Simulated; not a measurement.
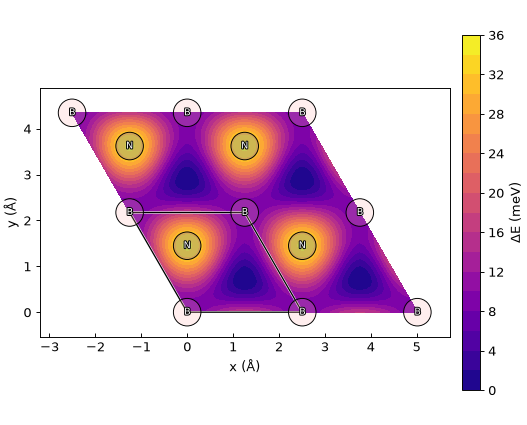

CO on a two-dimensional sheet of BN of the honeycomb type (8 atoms of substrate and one adsorbate in a 2 × 2 cell). 
- CO (O end down) is moved over the surface cell at a fixed height above a rigid substrate; the origin of the map has the adsorbate above B1; the height is held at 2.90 Å.
- Places are given modulo a cell vector. The map is drawn in real space over the plane of the surface.
- Grid: 6 × 6 points; 10 points were computed and 26 follow by symmetry.
- Places are given in fractions of the 1 × 1 surface cell.
- Energies are in meV, from the lowest grid point.
- At a fixed height the lowest place need not be the adsorption site.
- These are results of DFT PBE+D3(BJ), scalar-relativistic, plane waves, PAW, not measurements. Settings: cutoff 420 eV, k-mesh 6×6×1, gaussian smearing 0.05 eV, no spin polarisation.

The picture shows filled contours, labelled circles for the atoms of the top layer, the outline of one cell of the 2 × 2 shown. Between grid points the surface is interpolated.

The lowest grid point is at a sixfold hollow (B–B–B–N–N–N), (4/6, 2/6) of the cell vectors. The highest grid point, the top site over a surface N atom, (2/6, 4/6) of the cell vectors, lies 34.4 meV above the lowest.

The scan is repeated with another setting: the height is held at 3.20 Å; all else is set up alike.

**What does this change do to the map?**

The lowest place stays at a sixfold hollow (B–B–B–N–N–N), (4/6, 2/6) of the cell vectors. The span from the lowest to the highest grid point shrinks from 34.4 to 11.4 meV.

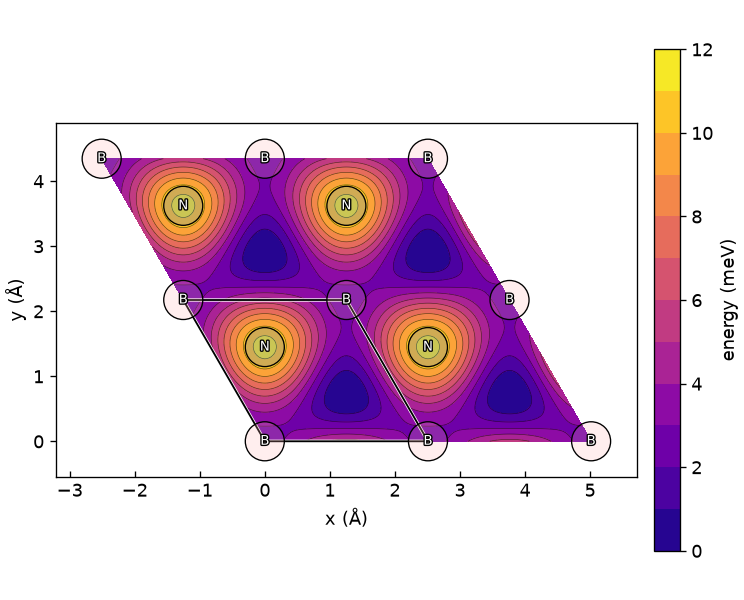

The map after the change, on a colour scale of its own. The picture shows filled contours, labelled circles for the atoms of the top layer, the outline of one cell of the 2 × 2 shown. Between grid points the surface is interpolated.

PAW datasets: the set soft_1.

Cost: of two timed runs behind this (inputs of 10 atoms), the shorter needed 2.8 min of wall time and the longer 3.8 min, on one thread of Arm Neoverse V1 or Arm Neoverse V2. Launch command: `dft run input.yaml --threads 1 --pin off --max-ram 3072MiB --backend cpu --events-out ev --progress --plain --runs-dir out`. The hosts were shared, and the program was a development build.
